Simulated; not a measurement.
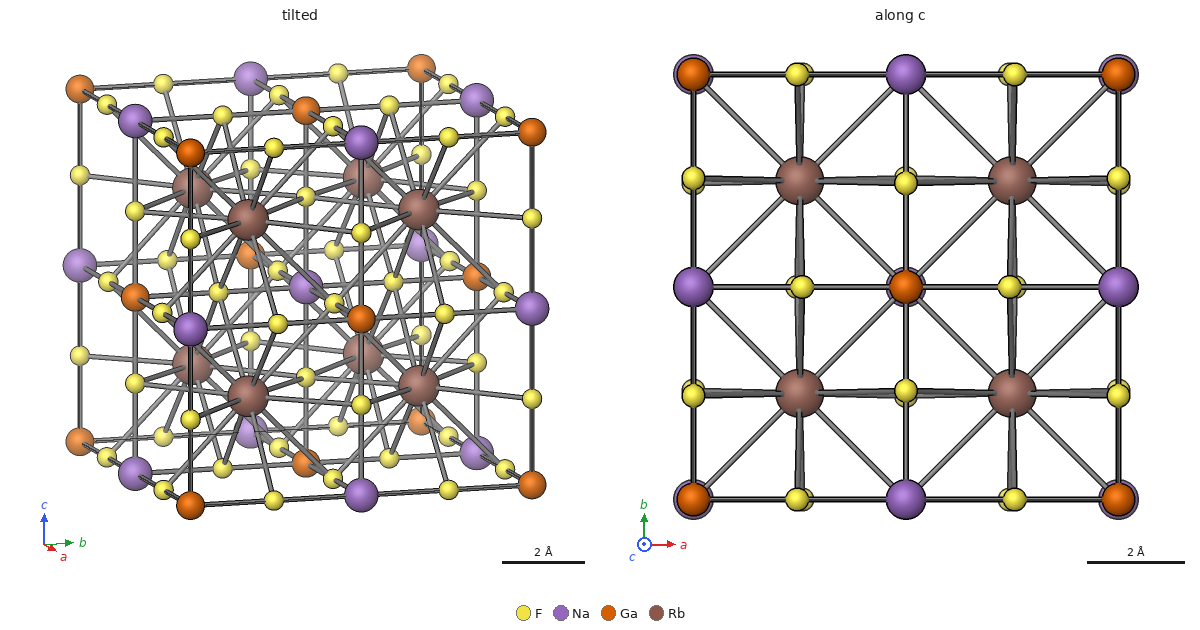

The image is a ball-and-stick drawing of a crystal, viewed slightly off an axis and along the c axis. The conventional unit cell is outlined; an atom on or near a face, edge or corner is repeated at each equivalent position. Cell: a = 8.84 Å, b = 8.84 Å, c = 8.84 Å, α = 90.00°, β = 90.00°, γ = 90.00°.

Note that this is a generated cell, made by putting these elements into a known structure type (the compound may or may not exist in this form), and that it hasn't been relaxed. A calculation with the program used it as input.

**State composition, symmetry and coordination.**

The formula is Rb₂NaGaF₆. Its lattice is face-centred cubic, its space group Fm-3m (No. 225). It belongs to the family called double perovskite (elpasolite, K₂NaAlF₆ type). Content of the cell: 8 Rb, 4 Na, 4 Ga, 24 F (Z = 4). Each F atom is coordinated by four Rb, one Na and one Ga in a distorted octahedral arrangement (about 3.1 Å to Rb, 2.3 Å to Na, 2.2 Å to Ga). Na is linked to six F in an octahedral arrangement at about 2.3 Å. Each Ga has six F in an octahedral arrangement at about 2.2 Å. Around each Rb lie twelve F in a cuboctahedral arrangement at about 3.1 Å. With all bonds counted the structure is a three-dimensional framework. Leaving out the bonds to Na and Rb, what remains is separate GaF6 groups.

Method used: unnamed code, DFT, PAW plane waves, PBE. It ran with E_cut = 420 eV, k-points about 0.25 Å⁻¹ apart, Fermi-Dirac smearing of 0.1 eV, no spin polarisation.

**What is the band gap, if any?**

An insulator at this level, with a gap of 3.71 eV on the k-mesh.

**What are the atomic charges by Bader's partition?**

Rb +0.90 e; Na +0.90 e; Ga +1.93 e; F -0.77 e.

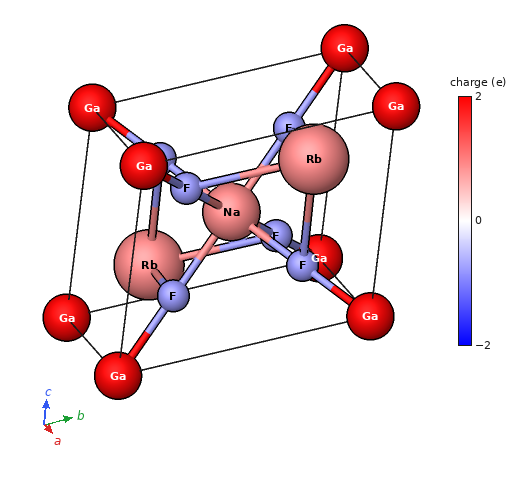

The atoms coloured by those charges. The run's cell of 10 atoms is drawn, so axes and origin can differ from the first picture.

**Does the calculation find this structure at rest?**

No. The largest force is 2.06 eV/Å, on F. The pressure is -7.2 GPa, so the cell would contract.

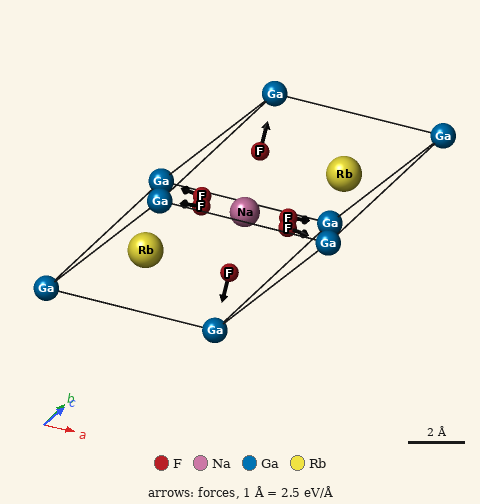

The forces as arrows. The run's cell of 10 atoms is drawn, so axes and origin can differ from the first picture.

Cost: the run behind this (10 atoms in its input) needed 47 s of wall time on one thread (processor not recorded). The program was a development build.
